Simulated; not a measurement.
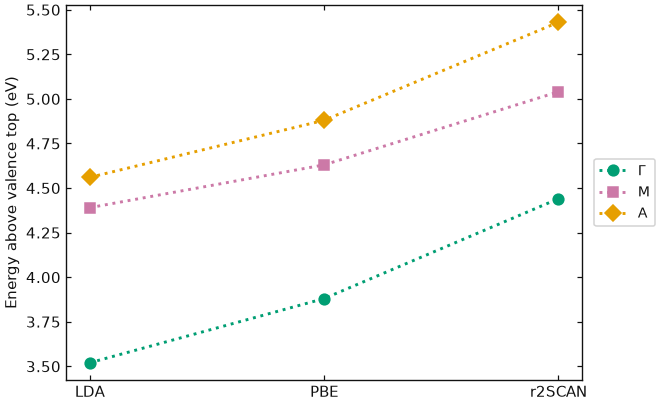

Lowest conduction level at each named k point, counted from the valence-band top at Γ, by several methods on one cell of NiAs-type CsI, space group P6_3/mmc (No. 194), 4 atoms in the cell, relaxed with r2SCAN; a = 5.364 Å, c = 9.455 Å (hexagonal axes). All runs are without spin-orbit coupling and carry no moments.

Q: Does r2SCAN shift these levels rigidly from PBE?

A: The shifts are +0.56 eV at Γ, +0.41 eV at M and +0.55 eV at A, and at points that aren't plotted +0.42 eV (L), +0.43 eV (K) and +0.43 eV (H): over the named points that both runs hold, a spread of 0.15 eV on a mean of 0.47 eV, so one shift describes them only roughly.

Q: How do the methods rank at Γ?

A: From low to high: LDA 3.52, PBE 3.88, r2SCAN 4.44 eV.

Q: Do the methods agree on which of these conduction levels is lowest?

A: Yes: all put it at Γ.

```
method  program  Γ (eV)  M (eV)  A (eV)
   LDA  unnamed    3.52    4.39    4.56
   PBE  unnamed    3.88    4.63    4.88
r2SCAN  unnamed    4.44    5.04    5.43
```

Settings. LDA: built-in PAW set, 6×6×4 k mesh, 420 eV cutoff, fixed occupations. PBE: built-in PAW set, 6×6×4 k mesh, 420 eV cutoff, Fermi-Dirac smearing of 0.02 eV. r2SCAN: built-in PAW set, 6×6×4 k mesh, 500 eV cutoff, fixed occupations.

Spin-orbit coupling is left out, which matters for Cs and I. LDA, GGA and most meta-GGA functionals understate gaps. The usual form of CsI is CsCl-type. LDA and r2SCAN: the PAW data sets were made with another functional.

Wall time of the runs with 4 atoms in the input: LDA single point, 16 s; PBE band structure, 24 s; r2SCAN single point, 25 s. They ran on 2 threads of Intel Xeon at 2.5 GHz (Skylake/Cascade Lake). Launch command: `dft run input.yaml --threads 2 --pin off --max-ram 2211MiB --backend cpu --events-out ev --progress --plain --runs-dir out`. The times give a sense of scale, and aren't a controlled comparison. The hosts were shared, so the times are rough. The program was a development build.
